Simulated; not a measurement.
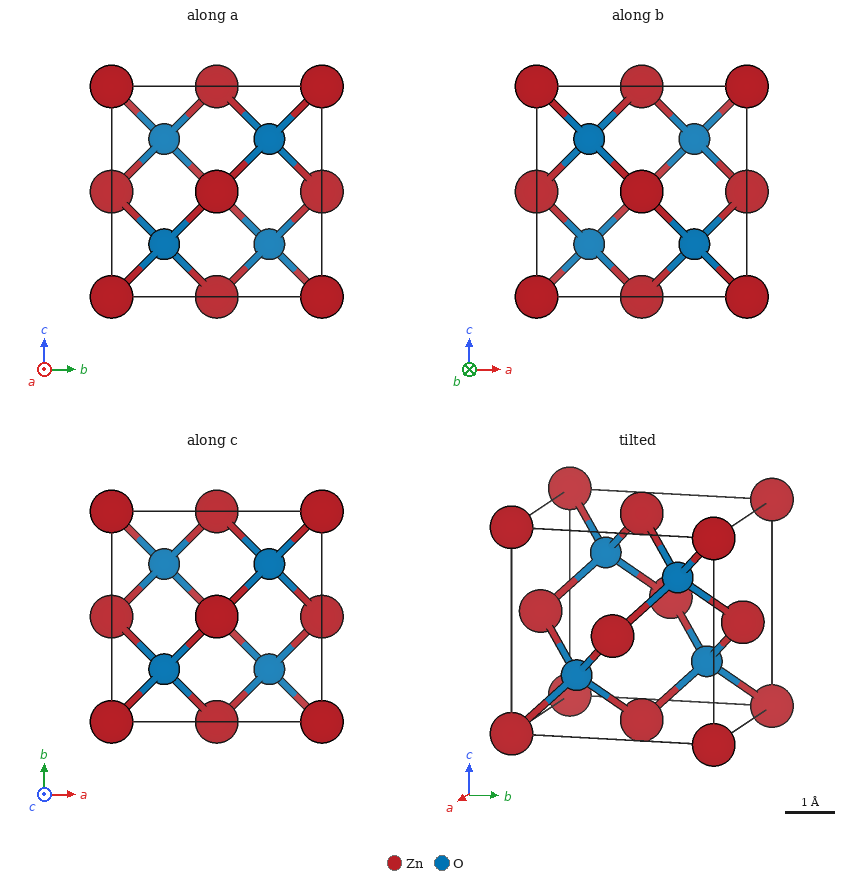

View along the a axis, along the b axis, along the c axis and slightly off an axis, drawn as a ball-and-stick model. One conventional unit cell is framed, with atoms on its boundary repeated.

Lattice parameters: a = 4.372 Å, b = 4.372 Å, c = 4.372 Å, α = 90.00°, β = 90.00°, γ = 90.00°.

### Reconstruct the structure as a table of Wyckoff sites.

Space group F-43m (No. 216).
```tsv
atom	site	x	y	z
Zn	4a	0.0000	0.0000	0.0000
O	4d	0.2500	0.2500	0.7500
```

The model was built from a structure type filled with these elements by a generator (whether the compound takes this form wasn't checked). The cell was then strained or its atoms displaced on purpose. The program was used for an electronic-structure calculation on it.

At this level of theory the cell isn't at rest (compressed, at 26 GPa), so its distances can differ from those at equilibrium, the more so the softer the solid.

Cost: the HSE06 single point behind this (2 atoms in its input) took 10 s of wall time on 4 threads (processor not recorded). The program was a development build.
